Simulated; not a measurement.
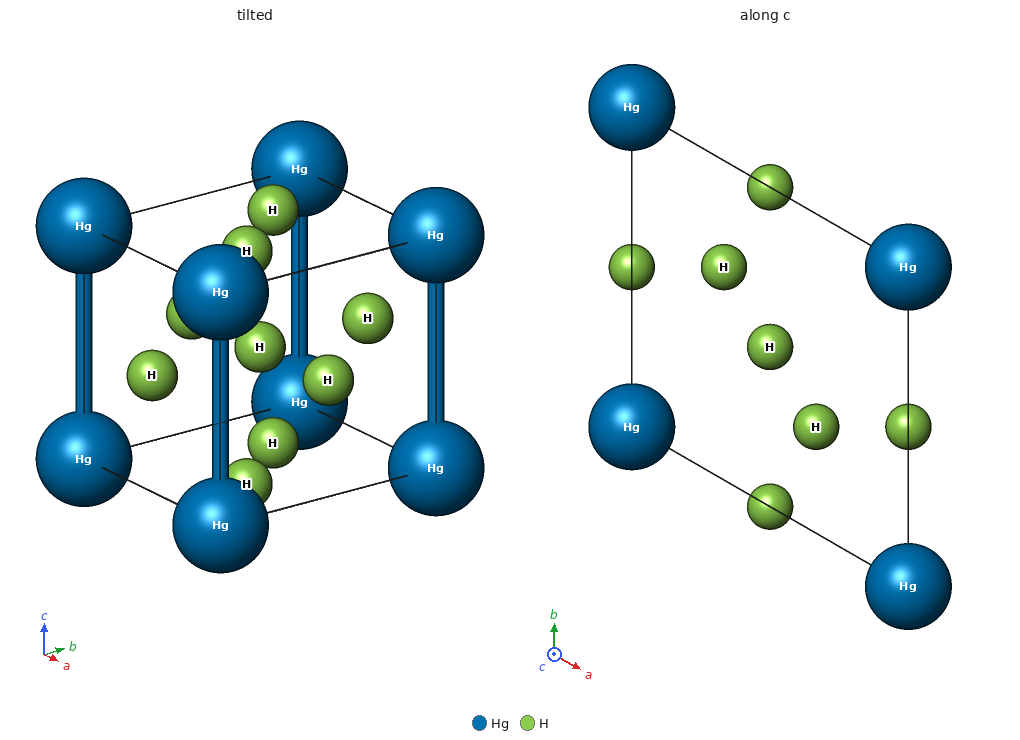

View slightly off an axis and along the c axis, drawn as a ball-and-stick model. The edges of the conventional unit cell are marked. Cell: a = 4.14 Å, b = 4.14 Å, c = 2.77 Å, α = 90.00°, β = 90.00°, γ = 120.00°.

Starting structure: a structure type filled with these elements by a generator (whether the compound takes this form wasn't checked). Earlier steps of the study may have refined or changed the cell and positions. It was run through an electronic-structure code as a DFT input.

**State composition, symmetry and coordination.**

This is HgH5. Space group: P6/mmm (No. 191). Lattice: primitive hexagonal. The structure is of the kind named CaCu₅ type. Cell content 1 Hg, 5 H; Z = 1. Neighbours within bonding distance: Hg 2.

The numbers come from DFT PBE, scalar-relativistic, plane waves, PAW, using 420 eV cutoff, Brillouin-zone sampling on a 12×12×14 mesh, Gaussian smearing of 0.1 eV, no spin polarisation.

**Metal or not?**

No gap: in this calculation bands cross the Fermi level.

**What charge does Bader's analysis assign to each element?**

Hg +0.24 e; H -0.07 to -0.03 e.

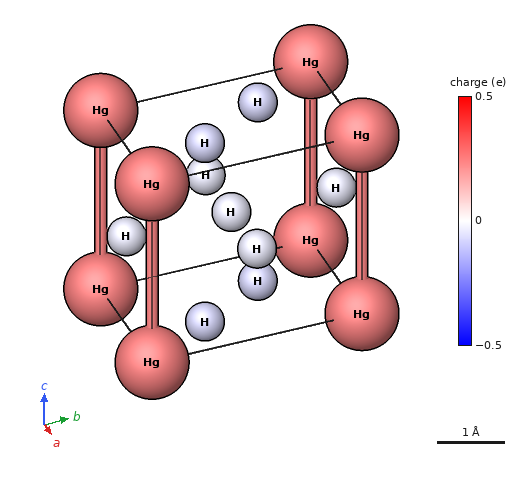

The atoms coloured by those charges. The run's cell of 6 atoms is drawn.

**Can this geometry be taken as optimised?**

Yes. All forces vanish to within 0.01 eV/Å. The pressure is 0.0 GPa, close to zero.

The PBE single point behind this (6 atoms in its input) needed 39 s on one thread of Arm Neoverse V1, with a peak memory of 0.42 GiB. The command was `dft run input.yaml --threads 1 --pin off --max-ram 2048MiB --backend cpu --events-out ev --progress --plain --runs-dir out`. The host was shared, so the time is rough. The program was a development build.
